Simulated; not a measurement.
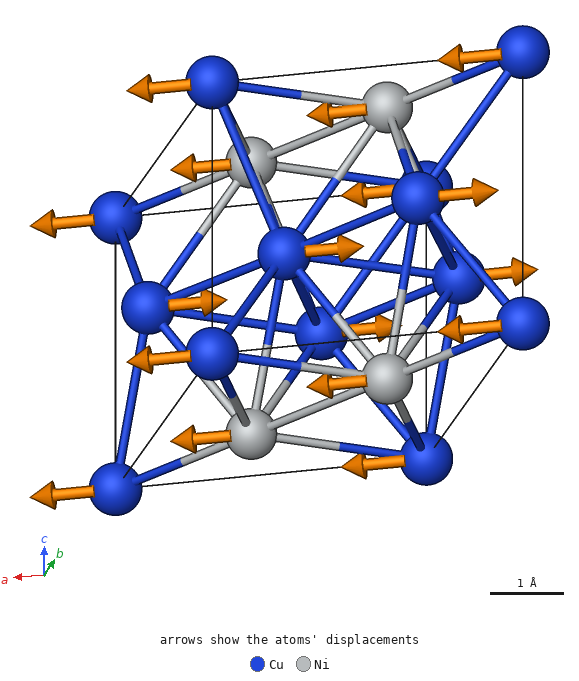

One vibrational mode of solid Cu2Ni (a generated structure) at the zone centre. The orange arrows are the displacements of the atoms (eigenvector over the root of the mass), of arbitrary overall length and sign. The picture is a ball-and-stick view of the cell of the calculation, seen from a free direction.

These are results of an electronic-structure code, DFT PBE, scalar-relativistic, plane waves, PAW, not measurements.

Input file:
```yaml
crystal:
  lattice:
    - [4.3809083886, 0.0, 0.0]
    - [-2.1904541943, 3.7939779562, 0.0]
    - [0.0, 0.0, 4.176586743]
  atoms:
    - { symbol: Cu, position: [0.0, 0.0, 0.0] }
    - { symbol: Cu, position: [0.0, 0.3372042769, 0.5] }
    - { symbol: Cu, position: [0.6627957231, 0.6627957231, 0.5] }
    - { symbol: Cu, position: [0.3372042769, 0.0, 0.5] }
    - { symbol: Ni, position: [0.6666666667, 0.3333333333, 0.0] }
    - { symbol: Ni, position: [0.3333333333, 0.6666666667, 0.0] }
basis:
  ecutwfc: 420
kpoints:
  mp_grid: { grid: [12, 12, 10] }
hamiltonian:
  xc: pbe
scf:
  occupations: { method: fermi_dirac, width: 0.15 }
output:
  eigenvalues: true
phonons:
  method: dfpt
  eigenvectors: true
  qmesh: [2, 2, 2]
  temperatures: { t_max: 1000, t_step: 100 }
  qpath:
    path:
      - [[0.0, 0.0, 0.0], [0.5, 0.0, 0.0], [0.33333333, 0.33333333, 0.0], [0.0, 0.0, 0.0], [0.0, 0.0, 0.5], [0.5, 0.0, 0.5], [0.33333333, 0.33333333, 0.5], [0.0, 0.0, 0.5]]
      - [[0.5, 0.0, 0.5], [0.5, 0.0, 0.0]]
      - [[0.33333333, 0.33333333, 0.5], [0.33333333, 0.33333333, 0.0]]
    npoints: 8
```

Command:
```bash
dft run input.yaml --threads 4 --pin off --max-ram 8192MiB --backend cpu --events-out ev --progress --plain --runs-dir out
```

The frequencies depend somewhat on the k-mesh and the smearing.

Give the symmetry, activity and frequency of this mode.

Answer. This is the E′ mode (doubly degenerate; one member of the set is drawn) at 13.9 meV, the lowest optical level, infrared- and Raman-active by symmetry. The Cu (1a) and Ni sublattices move against the Cu (3g) sublattice, along a; the kinetic energy is shared as Cu 68 %, Ni 32 %. In this calculation the crystal has no gap, so free carriers would screen its infrared response.

The PBE phonon run behind this took 39 min of wall time on 4 threads of Intel Xeon at 2.7 GHz, with a peak memory of 4.9 GiB. The host was shared, so the time is rough. The program was a development build.
